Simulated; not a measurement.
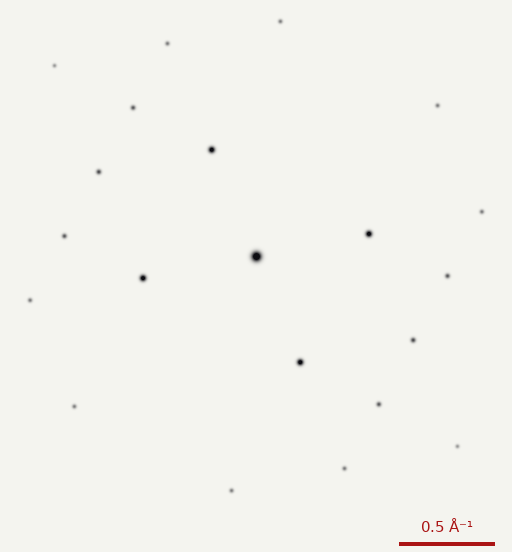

Computed electron diffraction pattern, 120 kV, single scattering only, B = 0.8 Å².

It belongs to B, space group Pm-3n (No. 223), a = 3.684 Å. Structure: the input geometry of an electronic-structure calculation (not necessarily at equilibrium); the starting structure was generated, so it need not be a known form of this composition.

**Which low-index zone axis gives this pattern?**

The spots form a rectangular net whose two shortest vectors correspond to d = 2.61 Å and 2.13 Å, 90.0° apart. They index as 0 -1 1 (itself too weak to see) and -1 1 1 (itself extinct), so the zone axis is ±[211] (or an equivalent direction of <211>).

**Which reflections of this zone are missing, and why?**

A glide plane extinguishes reflections such as 1 -1 -1, 1 -3 1, 1 1 -3; reflections such as 1 3 -5 are allowed by the space group but vanish because the atoms sit on special positions; reflections such as 0 1 -1, 0 2 -2, 0 3 -3 are allowed by the space group alone, but for these atoms absent or too weak to see. In a thicker crystal double diffraction can put intensity into those places emptied by glide planes or screw axes that lie on the net of the visible spots, but never into those emptied by centring.

Cost: the run behind this (8 atoms in its input) took 0.56 s (wall time) on 4 threads of Arm Neoverse V1, with a peak memory of 0.31 GiB. Command: `dft run input.yaml --threads 4 --pin off --max-ram 8192MiB --backend cpu --events-out ev --progress --plain --runs-dir out`. The host was shared, and the program was a development build.
